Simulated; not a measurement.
InGa3As4

The calculation's input:

```
crystal:
  lattice:
    - [4.0799044233, 0.0, 0.0]
    - [0.0, 4.0799044233, 0.0]
    - [0.0, 0.0, 11.5876096393]
  atoms:
    - { symbol: Ga, position: [0.0, 0.0, 0.7593578769] }
    - { symbol: As, position: [0.0, 0.5, 0.8797599882] }
    - { symbol: Ga, position: [0.5, 0.5, 0.0] }
    - { symbol: As, position: [0.5, 0.0, 0.1202400118] }
    - { symbol: Ga, position: [0.0, 0.0, 0.2406421231] }
    - { symbol: As, position: [0.0, 0.5, 0.3597937564] }
    - { symbol: In, position: [0.5, 0.5, 0.5] }
    - { symbol: As, position: [0.5, 0.0, 0.6402062436] }
kpoints:
  mp_grid: { grid: [6, 6, 2] }
  band_path:
    path:
      - [[0.0, 0.0, 0.0], [0.0, 0.5, 0.0], [0.5, 0.5, 6.342051875179e-33], [0.0, 0.0, 0.0], [-5.720309315466e-50, 0.0, 0.5], [-5.720309315466e-50, 0.5, 0.5], [0.5, 0.5, 0.5], [-5.720309315466e-50, 0.0, 0.5]]
      - [[0.0, 0.5, 0.0], [-5.720309315466e-50, 0.5, 0.5]]
      - [[0.5, 0.5, 6.342051875179e-33], [0.5, 0.5, 0.5]]
    npoints: 10
hamiltonian:
  xc: pbe
scf:
  occupations: { method: fermi_dirac, width: 0.02 }
  n_extra_bands: 6
output:
  forces: true
  stress: true
  eigenvalues: true
  write_density: true
  write_potential: true
  elf: true
  volumetric_format: npy
```

Command:

```sh
dft run input.yaml --threads 4 --pin off --max-ram 6451MiB --backend cpu --events-out ev --progress --plain --runs-dir out
```

Below, planes, directions and counts refer to the conventional cell (a = 4.08 Å, b = 4.08 Å, c = 11.59 Å, α = 90.00°, β = 90.00°, γ = 90.00°).

Space group P-4m2; started from the ordered alloy on zincblende lattice prototype, which need not be the ambient phase; computed pressure about 3 GPa in this cell.

These are results of DFT, PBE, plane waves, PAW, not measurements.

What can the converged valence pseudo-density and electron localisation function tell about the bonding?

Answer. Ga–As (2.47 Å): the density is about 0.48 e/Å³ at the midpoint; the ELF peaks at about 0.80 between the atoms (a shared electron pair).
In–As (2.61 Å): ρ at the midpoint is about 0.43 e/Å³; the ELF peaks at about 0.75 between the atoms, as expected for a shared electron pair.

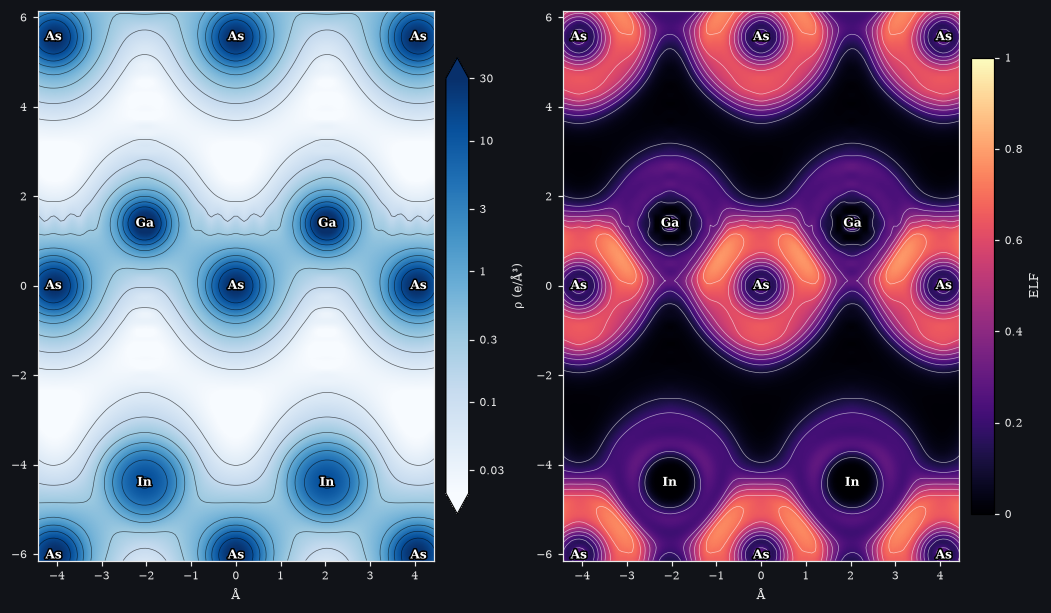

Computed valence pseudo-density and electron localisation function on the (010) plane of the conventional cell, in this order. 

In a PAW calculation such maps are meaningful between the atoms, not at the nuclei.

Run time: the PBE band structure behind this (8 atoms in its input) took 9 s on 4 threads of Intel Xeon 6975P-C (Granite Rapids), with a peak memory of 1.1 GiB. The host was shared with other jobs. The program was a development build.
